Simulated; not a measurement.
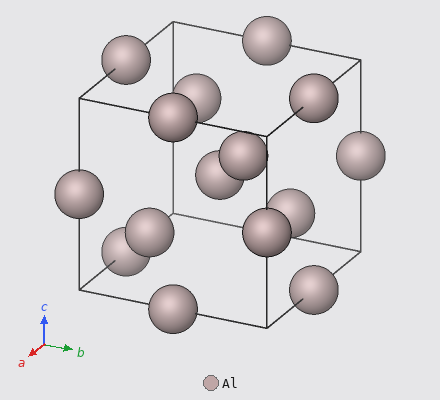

Al (Fd-3m, No. 227): coordinates from a relaxation with the program, DFT, r2SCAN, plane waves (500 eV) with PAW, scalar-relativistic; the starting structure was generated, so it need not be a known form of this composition.

```cif
data_structure
_symmetry_space_group_name_H-M 'Fd-3m:1'
_symmetry_Int_Tables_number 227
_cell_length_a 6.0275
_cell_length_b 6.0275
_cell_length_c 6.0275
_cell_angle_alpha 90.000
_cell_angle_beta 90.000
_cell_angle_gamma 90.000
_cell_volume 218.98
loop_
_atom_site_label
_atom_site_type_symbol
_atom_site_symmetry_multiplicity
_atom_site_Wyckoff_symbol
_atom_site_fract_x
_atom_site_fract_y
_atom_site_fract_z
_atom_site_occupancy
Al1 Al 8 b 0.25000 0.25000 0.75000 1
```

> What will a dark-field STEM-like image along [211] show? The image is simulated as a sum over atoms of Z^1.8, blurred by a 0.57 Å probe (no channelling).

The columns repeat on a rectangular net of 2.13 × 3.48 Å (plane group p2mm). All columns are alike (Al). The shortest distance between visible columns is 0.87 Å in projection. Along the beam the structure repeats every 7.38 Å (by the cell; the image doesn't show it).

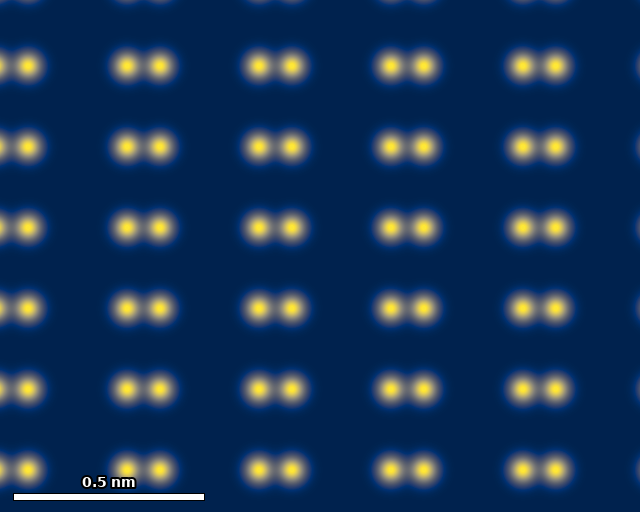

The simulated image.

Time and hardware: the r2SCAN relaxation behind this (2 atoms in its input) took 22 s of wall time on one thread of Intel Xeon Platinum 8259CL (Skylake/Cascade Lake). Launch command: `dft run input.yaml --threads 1 --pin off --max-ram 3584MiB --backend cpu --events-out ev --progress --plain --runs-dir out`. The host was shared with other jobs. The program was a development build.
